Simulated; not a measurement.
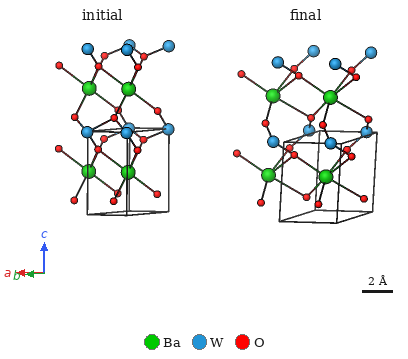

The structure of solid BaWO4 (built on the AlSbO4-65 type type) before (left) and after (right) a relaxation, at one scale.

Style: ball-and-stick. Shown: the cell of the calculation, reduced to other axes, repeated 2 × 1 × 2 with one cell outlined, from a free direction. Lengths and directions refer to the drawn axes.

Case: shaken.

These are results of DFT, PBEsol, plane waves, PAW, not measurements. Settings: plane-wave cutoff 420 eV; k-point mesh 4 × 4 × 6; occupations fermi dirac; smearing width 0.05 eV; no spin polarisation; cell and atoms relaxed; force threshold 0.01 eV/Å; at most 120 steps.

Describe what moved and what it gained.

Answer. After 38 accepted moves (48 points after the start) the energy has fallen by 344 meV per atom. The largest force component goes from 3.2 to 0.0019 eV/Å. The pressure goes from 1.80 to 0.00 GPa. The line search rejected the trial steps at points 7, 15, 24, 27, 37 of the run, counted from 0. At 5 points the geometry stayed and the basis and grid were re-selected for the new cell (energy shift of 38.7 meV per atom at most each time). The W atom moves most relative to the cell: 0.78 Å along +a. By element the largest moves are W 0.78 Å, O 0.48 Å, Ba 0.17 Å. Cell: a 3.136 → 4.535 Å (+44.6 %), b 5.508 → 4.712 Å (−14.4 %), c 5.629 → 5.381 Å (−4.4 %), α 90.7° → 103.4°, β 90.6° → 90.0°, γ 91.0° → 90.0°. Volume +15.0 %. Some distances before and after: O–W 1.987 → 3.733 Å, O–W 2.060 → 3.733 Å, W–W 3.136 → 4.535 Å, Ba–Ba 3.136 → 4.535 Å. New near contacts form: Ba–O (4.08 → 3.09 Å), Ba–O (4.18 → 3.09 Å). Near contacts open: O–W (1.99 → 3.73 Å), O–W (2.06 → 3.73 Å). Bond angles that change, for instance: O–W–O 177.9° → 119.3°, Ba–O–W 144.5° → 90.7°, Ba–O–W 141.6° → 90.7°. The space group (tolerance 0.01 Å) goes from P1 (No. 1) to P2 (No. 3).

Timing: the PBEsol relaxation behind this (6 atoms in its input) took 8.2 min of wall time on 2 threads of Arm Neoverse V1, with a peak memory of 0.45 GiB. Launch command: `dft run input.yaml --threads 2 --pin off --max-ram 2211MiB --backend cpu --events-out ev --progress --plain --runs-dir out`. The host was shared with other jobs. The program was a development build.
